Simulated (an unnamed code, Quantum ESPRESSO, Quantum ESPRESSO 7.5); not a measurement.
## Ballistic transmission: B chain with one Cu atom in line

Wanted: the transmission near the Fermi level and the conductance of this junction: B chain with one Cu atom in line.

Calculated with Quantum ESPRESSO 7.5; plane-wave DFT, LDA, GBRV ultrasoft pseudopotentials (cross-check by the unnamed code with PAW datasets).

### Step 1. The structure

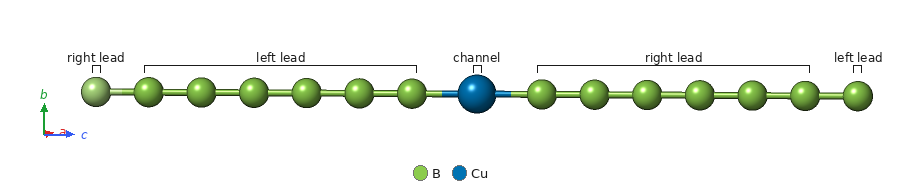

Start, viewed from the side, with the c axis across the page; boron green, copper blue. Some periodic images of atoms are drawn too.

The cell holds 13 atoms: 12 B and 1 Cu. Cell: a = 7.500 Å, b = 7.500 Å, c = 20.875 Å, α = 90.0°, β = 90.0°, γ = 90.0°. Regions: left lead, 6 atoms (6 B); channel, 1 atom (1 Cu); right lead, 6 atoms (6 B). Vacuum lies along a and b. The structure is stacked along c, and the current runs across the ab planes.

### Step 2. SCF with pw.x

One periodic cell holds a stretch of lead, the junction and more lead; the atoms stay as built.

scf.in reads:

```
&control
  prefix = 'scf'
  outdir = './out'
  pseudo_dir = './pseudo'
  calculation = 'scf'
  tprnfor = .true.
/
&system
  ibrav = 0
  nat = 13
  ntyp = 2
  ecutwfc = 34
  ecutrho = 170
  occupations = 'smearing'
  smearing = 'mv'
  degauss = 0.01
/
&electrons
  conv_thr = 1e-07
  mixing_beta = 0.25
  electron_maxstep = 120
  mixing_mode = 'local-TF'
/
ATOMIC_SPECIES
  B   10.8100  b_lda_v1.4.uspp.F.UPF
  Cu  63.5460  cu_lda_v1.2.uspp.F.UPF
CELL_PARAMETERS angstrom
  7.50000000000000 0.00000000000000 0.00000000000000
  0.00000000000000 7.50000000000000 0.00000000000000
  0.00000000000000 0.00000000000000 20.87480000000000
ATOMIC_POSITIONS crystal
  B   0.500000000000 0.500000000000 0.000000000000
  B   0.500000000000 0.500000000000 0.074252208404
  B   0.500000000000 0.500000000000 0.148504416809
  B   0.500000000000 0.500000000000 0.222756625213
  B   0.500000000000 0.500000000000 0.297008833618
  B   0.500000000000 0.500000000000 0.371261042022
  Cu  0.500000000000 0.500000000000 0.462873895798
  B   0.500000000000 0.500000000000 0.554486749574
  B   0.500000000000 0.500000000000 0.628738957978
  B   0.500000000000 0.500000000000 0.702991166382
  B   0.500000000000 0.500000000000 0.777243374787
  B   0.500000000000 0.500000000000 0.851495583191
  B   0.500000000000 0.500000000000 0.925747791596
K_POINTS automatic
  1 1 3 0 0 0
```

Run with:

```bash
OMP_NUM_THREADS=1 mpirun -n 2 pw.x -nk 1 -in scf.in > scf.out
```

Log:

```text
Program PWSCF v.7.5 starts
[citation notice left out]

     Parallel version (MPI & OpenMP), running on       2 processor cores
     Number of MPI processes:                 2
     Threads/MPI process:                     1

     MPI processes distributed on     1 nodes
[...]
Current dimensions of program PWSCF are:
     Max number of different atomic species (ntypx) = 10
     Max number of k-points (npk) =  40000
     Max angular momentum in pseudopotentials (lmaxx) =  4
     Message from routine setup:
     using ibrav=0 with symmetry is DISCOURAGED, use correct ibrav instead

     R & G space division:  proc/nbgrp/npool/nimage =       2
     Subspace diagonalization in iterative solution of the eigenvalue problem:
     a serial algorithm will be used

     Parallelization info
     --------------------
     sticks:   dense  smooth     PW     G-vecs:    dense   smooth      PW
     Min        1354    1088    276               148194   106122   13626
     Max        1355    1089    277               148205   106129   13631
     Sum        2709    2177    553               296399   212251   27257

     Using Slab Decomposition

     bravais-lattice index     =            0
     lattice parameter (alat)  =      14.1729  a.u.
     unit-cell volume          =    7923.9450 (a.u.)^3
     number of atoms/cell      =           13
     number of atomic types    =            2
     number of electrons       =        55.00
     number of Kohn-Sham states=           34
     kinetic-energy cutoff     =      34.0000  Ry
     charge density cutoff     =     170.0000  Ry
     scf convergence threshold =      1.0E-07
     mixing beta               =       0.2500
     number of iterations used =            8  local-TF  mixing
     Exchange-correlation= SLA  PZ   NOGX NOGC
                           (   1   1   0   0   0   0   0)

     celldm(1)=  14.172946  celldm(2)=   0.000000  celldm(3)=   0.000000
     celldm(4)=   0.000000  celldm(5)=   0.000000  celldm(6)=   0.000000

     crystal axes: (cart. coord. in units of alat)
               a(1) = (   1.000000   0.000000   0.000000 )
               a(2) = (   0.000000   1.000000   0.000000 )
               a(3) = (   0.000000   0.000000   2.783307 )

     reciprocal axes: (cart. coord. in units 2 pi/alat)
               b(1) = (  1.000000  0.000000  0.000000 )
               b(2) = (  0.000000  1.000000  0.000000 )
               b(3) = (  0.000000  0.000000  0.359285 )

     PseudoPot. # 1 for B  read from file:
     ./pseudo/b_lda_v1.4.uspp.F.UPF
     Pseudo is Ultrasoft + core correction, Zval =  3.0
     Generated by new atomic code, or converted to UPF format
     Using radial grid of  781 points,  4 beta functions with:
                l(1) =   0
                l(2) =   0
                l(3) =   1
                l(4) =   1
     Q(r) pseudized with  8 coefficients,  rinner =    1.100   1.100   1.100

     PseudoPot. # 2 for Cu read from file:
     ./pseudo/cu_lda_v1.2.uspp.F.UPF
     Pseudo is Ultrasoft + core correction, Zval = 19.0
     Generated by new atomic code, or converted to UPF format
     Using radial grid of  867 points,  6 beta functions with:
                l(1) =   0
                l(2) =   0
                l(3) =   1
                l(4) =   1
                l(5) =   2
                l(6) =   2
     Q(r) pseudized with  8 coefficients,  rinner =    1.150   1.150   1.150
                                                       1.150   1.150

     atomic species   valence    mass     pseudopotential
     B                 3.00    10.81000     B ( 1.00)
     Cu               19.00    63.54600     Cu( 1.00)

      8 Sym. Ops. (no inversion) found

   Cartesian axes

     site n.     atom                  positions (alat units)
         1        B      tau(   1) = (   0.5000000   0.5000000   0.0000000  )
         2        B      tau(   2) = (   0.5000000   0.5000000   0.2066667  )
         3        B      tau(   3) = (   0.5000000   0.5000000   0.4133333  )
         4        B      tau(   4) = (   0.5000000   0.5000000   0.6200000  )
         5        B      tau(   5) = (   0.5000000   0.5000000   0.8266667  )
         6        B      tau(   6) = (   0.5000000   0.5000000   1.0333333  )
         7        Cu     tau(   7) = (   0.5000000   0.5000000   1.2883200  )
         8        B      tau(   8) = (   0.5000000   0.5000000   1.5433067  )
         9        B      tau(   9) = (   0.5000000   0.5000000   1.7499733  )
        10        B      tau(  10) = (   0.5000000   0.5000000   1.9566400  )
        11        B      tau(  11) = (   0.5000000   0.5000000   2.1633067  )
        12        B      tau(  12) = (   0.5000000   0.5000000   2.3699733  )
        13        B      tau(  13) = (   0.5000000   0.5000000   2.5766400  )

     number of k points=     2  Marzari-Vanderbilt smearing, width (Ry)=  0.0100
                       cart. coord. in units 2pi/alat
        k(    1) = (   0.0000000   0.0000000   0.0000000), wk =   0.6666667
        k(    2) = (   0.0000000   0.0000000   0.1197616), wk =   1.3333333

     Dense  grid:   296399 G-vectors     FFT dimensions: (  60,  60, 180)

     Smooth grid:   212251 G-vectors     FFT dimensions: (  54,  54, 150)

     Estimated max dynamical RAM per process >     632.53 MB

     Estimated total dynamical RAM >       1.24 GB

     Initial potential from superposition of free atoms

     starting charge      53.9971, renormalised to      55.0000

     negative rho (up, down):  7.957E-04 0.000E+00
     Starting wfcs are   61 randomized atomic wfcs

     total cpu time spent up to now is        2.2 secs

     per-process dynamical memory:   132.5 Mb

     Self-consistent Calculation

     iteration #  1     ecut=    34.00 Ry     beta= 0.25
     Davidson diagonalization with overlap
     ethr =  1.00E-02,  avg # of iterations =  2.0

     negative rho (up, down):  3.469E-03 0.000E+00

     total cpu time spent up to now is        6.5 secs

     total energy              =    -479.02624735 Ry
     estimated scf accuracy    <      16.91518610 Ry

     iteration #  2     ecut=    34.00 Ry     beta= 0.25
[...]
negative rho (up, down):  6.628E-02 0.000E+00

[...]
total energy              =    -477.30791425 Ry
     estimated scf accuracy    <      10.28748496 Ry

     iteration #  3     ecut=    34.00 Ry     beta= 0.25
[...]
negative rho (up, down):  5.184E-02 0.000E+00

[...]
total energy              =    -478.26387069 Ry
     estimated scf accuracy    <       1.72676906 Ry

     iteration #  4     ecut=    34.00 Ry     beta= 0.25
[...]
negative rho (up, down):  2.294E-02 0.000E+00

[...]
total energy              =    -478.04509645 Ry
     estimated scf accuracy    <       1.11077990 Ry

     iteration #  5     ecut=    34.00 Ry     beta= 0.25
[...]
negative rho (up, down):  2.629E-02 0.000E+00

[...]
total energy              =    -478.05492036 Ry
     estimated scf accuracy    <       1.02888025 Ry

     iteration #  6     ecut=    34.00 Ry     beta= 0.25
[...]
negative rho (up, down):  3.317E-02 0.000E+00

[...]
total energy              =    -478.02706403 Ry
     estimated scf accuracy    <       0.65946395 Ry

     iteration #  7     ecut=    34.00 Ry     beta= 0.25
[...]
negative rho (up, down):  2.989E-02 0.000E+00

[...]
total energy              =    -478.03711764 Ry
     estimated scf accuracy    <       0.13133117 Ry

     iteration #  8     ecut=    34.00 Ry     beta= 0.25
[...]
negative rho (up, down):  3.338E-02 0.000E+00

[...]
total energy              =    -478.01926595 Ry
     estimated scf accuracy    <       0.51237204 Ry

     iteration #  9     ecut=    34.00 Ry     beta= 0.25
[...]
negative rho (up, down):  2.633E-02 0.000E+00

[...]
total energy              =    -478.01770253 Ry
     estimated scf accuracy    <       0.09192288 Ry

     iteration # 10     ecut=    34.00 Ry     beta= 0.25
[...]
negative rho (up, down):  2.033E-02 0.000E+00

[...]
total energy              =    -478.02422590 Ry
     estimated scf accuracy    <       0.00892276 Ry

     iteration # 11     ecut=    34.00 Ry     beta= 0.25
[...]
negative rho (up, down):  1.470E-02 0.000E+00

[...]
total energy              =    -478.02453951 Ry
     estimated scf accuracy    <       0.00770582 Ry

     iteration # 12     ecut=    34.00 Ry     beta= 0.25
[...]
negative rho (up, down):  6.286E-03 0.000E+00

[...]
total energy              =    -478.02454152 Ry
     estimated scf accuracy    <       0.00584560 Ry

     iteration # 13     ecut=    34.00 Ry     beta= 0.25
[...]
negative rho (up, down):  6.305E-03 0.000E+00

[...]
total energy              =    -478.02502881 Ry
     estimated scf accuracy    <       0.00222942 Ry

     iteration # 14     ecut=    34.00 Ry     beta= 0.25
[...]
negative rho (up, down):  3.422E-03 0.000E+00

[...]
total energy              =    -478.02497573 Ry
     estimated scf accuracy    <       0.00050821 Ry

[...]
iteration # 17     ecut=    34.00 Ry     beta= 0.25
[...]
negative rho (up, down):  4.842E-04 0.000E+00

[...]
total energy              =    -478.02504089 Ry
     estimated scf accuracy    <       0.00012158 Ry

     iteration # 18     ecut=    34.00 Ry     beta= 0.25
[...]
negative rho (up, down):  3.559E-04 0.000E+00

[...]
total energy              =    -478.02505428 Ry
     estimated scf accuracy    <       0.00000209 Ry

     iteration # 19     ecut=    34.00 Ry     beta= 0.25
[...]
negative rho (up, down):  2.351E-04 0.000E+00

[...]
total energy              =    -478.02505302 Ry
     estimated scf accuracy    <       0.00000896 Ry

     iteration # 20     ecut=    34.00 Ry     beta= 0.25
[...]
negative rho (up, down):  1.960E-05 0.000E+00

[...]
total energy              =    -478.02505293 Ry
     estimated scf accuracy    <       0.00000094 Ry

     iteration # 21     ecut=    34.00 Ry     beta= 0.25
[...]
negative rho (up, down):  1.555E-05 0.000E+00

[...]
total energy              =    -478.02505375 Ry
     estimated scf accuracy    <       0.00000055 Ry

     iteration # 22     ecut=    34.00 Ry     beta= 0.25
[...]
negative rho (up, down):  2.035E-05 0.000E+00

[...]
total energy              =    -478.02505386 Ry
     estimated scf accuracy    <       0.00000024 Ry

     iteration # 23     ecut=    34.00 Ry     beta= 0.25
[...]
negative rho (up, down):  1.111E-05 0.000E+00

[...]
total energy              =    -478.02505385 Ry
     estimated scf accuracy    <       0.00000032 Ry

     iteration # 24     ecut=    34.00 Ry     beta= 0.25
[...]
negative rho (up, down):  1.557E-05 0.000E+00

[...]
End of self-consistent calculation

          k = 0.0000 0.0000 0.0000 ( 26481 PWs)   bands (ev):

  -115.3036 -73.3833 -72.9878 -72.9878 -12.4877 -12.2894 -12.0528 -11.7050
   -11.2423 -10.5572 -10.0109  -9.1368  -8.7317  -7.8591  -7.7270  -7.1945
    -6.5854  -6.5854  -5.8748  -5.8738  -5.4907  -5.4907  -5.3661  -5.1475
    -5.1475  -5.1149  -4.8416  -4.8416  -4.1084  -4.1084  -3.5637  -3.5637
    -2.2991  -2.2991

          k = 0.0000 0.0000 0.1198 ( 26561 PWs)   bands (ev):

  -115.3036 -73.3834 -72.9879 -72.9879 -12.4854 -12.3012 -12.0239 -11.7453
   -11.1942 -10.6284  -9.9078  -9.3017  -8.5024  -8.1395  -7.5211  -7.2444
    -6.5860  -6.5860  -5.8749  -5.8741  -5.4760  -5.4760  -5.3666  -5.2108
    -5.2108  -5.1146  -4.7208  -4.7208  -4.2773  -4.2773  -3.3619  -3.3619
    -2.5771  -2.5771

     the Fermi energy is    -4.6849 ev

!    total energy              =    -478.02505390 Ry
     estimated scf accuracy    <       0.00000004 Ry
     smearing contrib. (-TS)   =      -0.00187475 Ry
     internal energy E=F+TS    =    -478.02317915 Ry

     The total energy is F=E-TS. E is the sum of the following terms:
     one-electron contribution =    -786.08346164 Ry
     hartree contribution      =     395.57715842 Ry
     xc contribution           =     -70.87647015 Ry
     ewald contribution        =     -16.64040578 Ry

     convergence has been achieved in  24 iterations

     negative rho (up, down):  1.557E-05 0.000E+00

     Forces acting on atoms (cartesian axes, Ry/au):

     atom    1 type  1   force =     0.00000000    0.00000000   -0.00774513
     atom    2 type  1   force =     0.00000000    0.00000000   -0.00736297
     atom    3 type  1   force =     0.00000000    0.00000000    0.01350688
     atom    4 type  1   force =     0.00000000    0.00000000    0.01074673
     atom    5 type  1   force =     0.00000000    0.00000000   -0.07187162
     atom    6 type  1   force =     0.00000000    0.00000000    0.05159458
     atom    7 type  2   force =     0.00000000    0.00000000   -0.00000387
     atom    8 type  1   force =     0.00000000    0.00000000   -0.05159130
     atom    9 type  1   force =     0.00000000    0.00000000    0.07186710
     atom   10 type  1   force =     0.00000000    0.00000000   -0.01074130
     atom   11 type  1   force =     0.00000000    0.00000000   -0.01350230
     atom   12 type  1   force =     0.00000000    0.00000000    0.00735094
     atom   13 type  1   force =     0.00000000    0.00000000    0.00775226

     Total force =     0.128367     Total SCF correction =     0.000126

[...]
=------------------------------------------------------------------------------=
   JOB DONE.
=------------------------------------------------------------------------------=
```

The job ended after 1.9 min (2 MPI ranks of Arm Neoverse V1, shared host; peak memory 1.2 GiB).

Numbers from this step:

| Quantity | Value |
| --- | --- |
| free energy | -6503.8622 eV |
| Fermi energy | -4.685 eV |

The program's own clock; routines nest. Time by routine:

```csv
routine,wall time (s),calls
PWSCF,112.3,1
electrons,108.7,1
c_bands,41.08,24
cegterg,40.14,48
fftw,31.93,9240
h_psi,31.63,166
sum_band,27.62,24
vloc_psi,26.18,166
mix_rho,24.26,24
newd,15.37,25
ffts,15.28,2878
calbec,4.1,222
s_psi,2.89,166
h_psi:calbec,2.78,166
```

The run needed 24 iterations to bring the estimated error under 1e-07 Ry; the largest force on any atom, held or free, is 1.85 eV/Å.

[end of part 1 of 4]

[Logs are printed without paths, hosts, clocks, repeated set-up lines and the standing remarks that a program may print on its own settings, such as how far it seeks lower states.]

[Hosts, paths, dates, database ids (printed as entryN), source tags and the programs' standing remarks are cut or masked in the printed files.]

[Maps of the electrostatic potential energy from the unnamed code leave out the sawtooth potential of an applied field or a dipole correction, so their vacuum need not be flat; planar profiles and work functions include it.]
